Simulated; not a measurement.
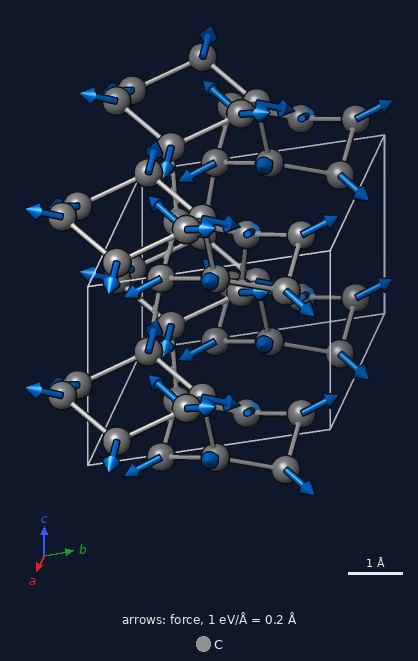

Starting geometry of a crystal of C (a generated structure, set up in P6_322) (coarse preliminary run) with the computed forces as blue arrows. A ball-and-stick model of the cell of the calculation, repeated 2 × 1 × 2 with one cell outlined, seen from a free direction.

Theory: DFT PBE, scalar-relativistic, plane waves, PAW. Set-up: plane-wave cutoff 420 eV; k-point mesh 6 × 6 × 4; occupations gaussian; smearing width 0.1 eV; no spin polarisation; cell and atoms relaxed; force threshold 0.04 eV/Å; at most 70 steps.

Q: Is this structure relaxed? If not, where do the atoms go?

A: It isn't relaxed: the largest force vector, on C atoms, is 4.13 eV/Å. The atoms end up moving mostly along the starting forces (cosine between the two patterns 0.93). The energy falls by 1018 meV per atom in 7 accepted moves (9 points after the start). The largest force component goes from 3.8 to 0.0019 eV/Å. The pressure goes from 24.38 to 0.07 GPa. The SCF was repeated twice at an unchanged geometry on a basis and grid sized afresh for the cell, which shifted the energy by 2.0 meV per atom at most. The largest moves relative to the cell, 0.19 Å, are those of C atoms. The drawn cell changes as follows: a = b 4.766 → 4.350 Å (−8.7 %), c 3.784 → 4.180 Å (+10.5 %); the volume changes by −8.0 %. Some distances before and after: C–C 2.064 → 1.542 Å, C–C 1.459 → 1.566 Å, C–C 1.453 → 1.542 Å. New near contacts form: C–C (2.06 → 1.54 Å). Bond angles that change, for instance: C–C–C 121.2° → 109.9°. The space group (tolerance 0.01 Å) goes from P6_322 (No. 182) to P6_3/mmc (No. 194).

Run time: the PBE cell relaxation behind this (12 atoms in its input) took 63 s of wall time on one thread of Intel Xeon at 2.7 GHz, with a peak memory of 0.35 GiB. Command: `dft run input.yaml --threads 1 --pin off --max-ram 2560MiB --backend cpu --events-out ev --progress --plain --runs-dir out`. The host was shared, so the time is rough. The program was a development build.
